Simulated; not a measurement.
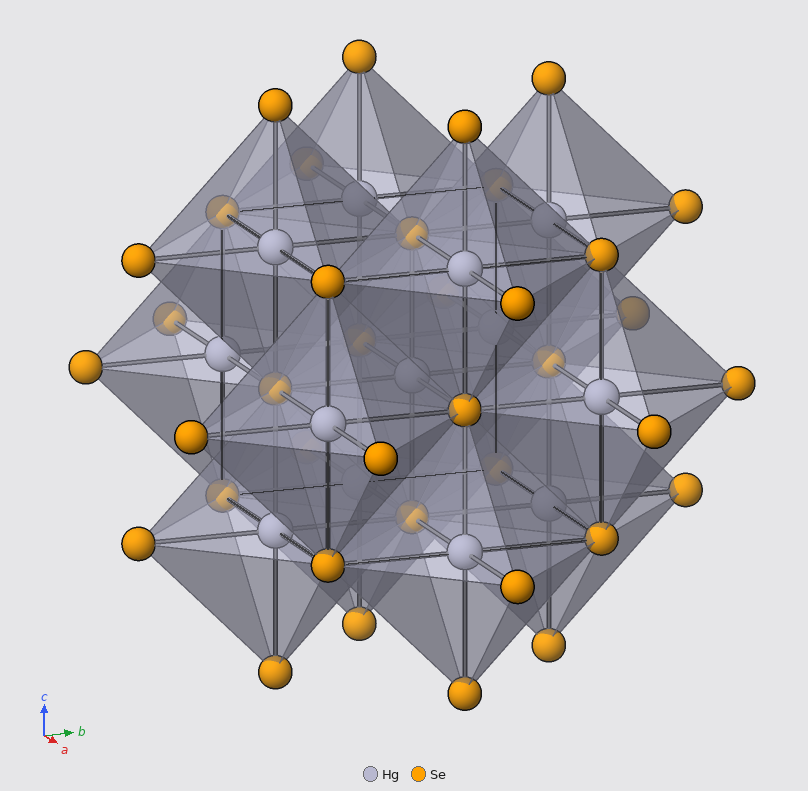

Crystal structure, polyhedral style, seen slightly off an axis. Atoms at the boundary of the conventional unit cell (the box) are drawn once for each face, edge or corner they touch. A few atoms beyond the faces are included. Cell: a = 5.80 Å, b = 5.80 Å, c = 5.80 Å, α = 90.00°, β = 90.00°, γ = 90.00°.

The cell started as a random cell made by a generator, so it need not be a real form of the compound. Earlier steps of the study, as a rule a relaxation of our own, may have changed the cell and positions, so they can lie some per cent off the listed ones. A calculation with the program used it as input.

Question: Give a description of the structure.

Answer: The solid is HgSe. The symmetry is that of Fm-3m (No. 225), on a face-centred cubic lattice. It belongs to the family called rock salt (NaCl type). There are 8 atoms in the cell: 4 Hg, 4 Se. The polyhedra are HgSe6 octahedra; they share corners and edges. The coordination shell of Hg holds six Se in an octahedral arrangement at about 2.9 Å. About every Se there are six Hg in an octahedral arrangement at about 2.9 Å.

Results below were computed with an electronic-structure code, DFT LDA, scalar-relativistic, plane waves, PAW; the settings were a cutoff energy of 420 eV, k-points about 0.12 Å⁻¹ apart, Gaussian smearing of 0.1 eV, no spin polarisation.

Question: What is the band gap, if any?

Answer: No gap: in this calculation bands cross the Fermi level.

Question: State the Bader charges by element.

Answer: Hg +0.30 e; Se -0.30 e.

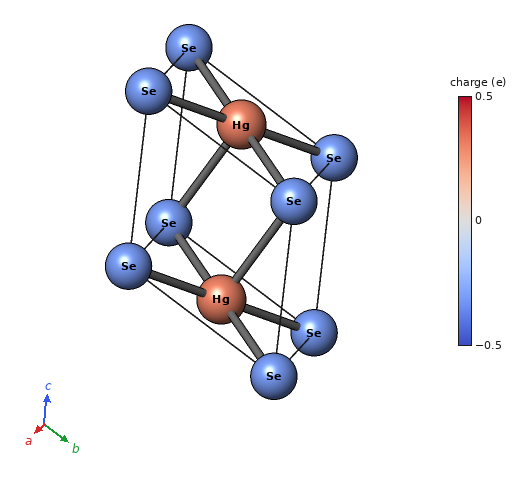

The atoms coloured by those charges. The run's cell of 2 atoms is drawn, so axes and origin can differ from the first picture.

Question: Is the structure in equilibrium?

Answer: No. All forces vanish to within 0.01 eV/Å. The pressure is -6.0 GPa, so the cell would contract.

The LDA single point behind this (2 atoms in its input) took 25 s of wall time on one thread of AMD EPYC 9R45 (Zen 5), with a peak memory of 0.91 GiB. The command was `dft run input.yaml --threads 1 --pin off --max-ram 2560MiB --backend cpu --events-out ev --progress --plain --runs-dir out`. The host was shared, and the program was a development build.
